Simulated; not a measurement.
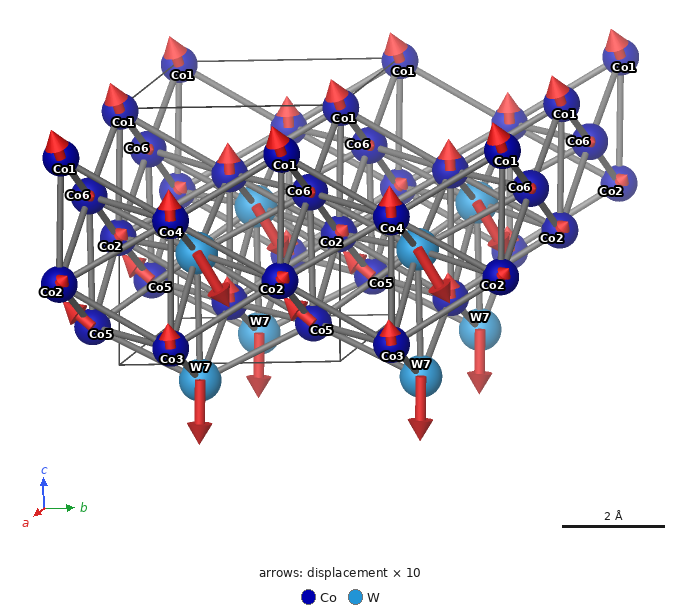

This is a relaxation of crystalline Co3W (a generated structure, set up in P1) (coarse preliminary run). The starting structure is drawn; red arrows show the displacements (the part carried along by the change of the cell is left out), magnified 10 times.

Style: ball-and-stick. Shown: the cell of the calculation, repeated 2 × 2 × 1 with one cell outlined, slightly off an axis.

Theory: DFT PBE, scalar-relativistic, plane waves, PAW.

The input:
```yaml
crystal:
  lattice:
    - [2.547439621, -3.4874821871, 0.0048712516]
    - [2.5657599625, 3.5007268145, 0.0189977792]
    - [0.024403596, 0.010441446, 5.1697657417]
  atoms:
    - { symbol: Co, position: [-0.0037769698, 0.0033308461, -0.0117644159], spin: -1.5 }
    - { symbol: Co, position: [-0.0027433128, -0.0044904738, 0.4962340414], spin: -1.5 }
    - { symbol: Co, position: [3.36997e-05, 0.5012502439, 0.2402298637], spin: -0.74 }
    - { symbol: Co, position: [0.0003913909, 0.5009281081, 0.7379630256], spin: -0.74 }
    - { symbol: Co, position: [0.5066778402, 0.0152980146, 0.2411930222], spin: -0.74 }
    - { symbol: Co, position: [0.4977438001, -0.002930505, 0.749821961], spin: -0.74 }
    - { symbol: W, position: [0.498503607, 0.5001307931, 0.0246815808] }
    - { symbol: W, position: [0.5031699447, 0.486482973, 0.5216409211] }
basis:
  ecutwfc: 420
kpoints:
  mp_grid: { grid: [6, 6, 4] }
hamiltonian:
  xc: pbe
scf:
  occupations: { method: gaussian, width: 0.2 }
  lower_state_search: "off"
output:
  forces: true
  stress: true
  eigenvalues: true
  populations: true
magnetization:
  spin_polarized: true
relax:
  adjacent_minimum: "off"
  f_tol: 0.025
  max_steps: 60
  cell: { stress_tol: 0.25 }
```

Run as
```bash
dft run input.yaml --threads 4 --pin off --max-ram 8192MiB --backend cpu --events-out ev --progress --plain --runs-dir out
```

Q: Which element moves most?

A: Tungsten: up to 0.13 Å, against 0.08 Å for cobalt.

Q: Describe the change and its energy.

A: Over 3 accepted moves (5 points after the start) the energy falls by 43.6 meV per atom. The largest force component goes from 1.2 to 0.0015 eV/Å. The pressure goes from 12.20 to 0.09 GPa. The line search rejected the trial step at point 3 of the run, counted from 0. The SCF was repeated once at an unchanged geometry on a basis and grid sized afresh for the cell, which shifted the energy by 0.5 meV per atom at most. The largest moves relative to the cell, 0.13 Å, are those of W7 and W8. W8 goes roughly along [0 2 −3]. Largest moves by element: W 0.13 Å, Co 0.08 Å. The drawn cell changes as follows: a 4.319 → 4.394 Å (+1.7 %), b 4.340 → 4.394 Å (+1.2 %), c 5.170 → 5.249 Å (+1.5 %), α 89.5° → 90.0°, β 89.9° → 90.0°, γ 107.6° → 108.4°; the volume changes by +4.1 %. Near-neighbour distances that change, for instance: Co5–W7 2.385 → 2.559 Å, Co4–W8 2.408 → 2.559 Å, Co5–W8 2.700 → 2.559 Å, Co3–W7 2.423 → 2.559 Å. The space group (tolerance 0.01 Å) goes from P1 (No. 1) to Cmmm (No. 65).

The PBE cell relaxation behind this (8 atoms in its input) needed 7.1 min on 4 threads of Intel Xeon at 2.7 GHz, with a peak memory of 1.1 GiB. The host was shared, and the program was a development build.
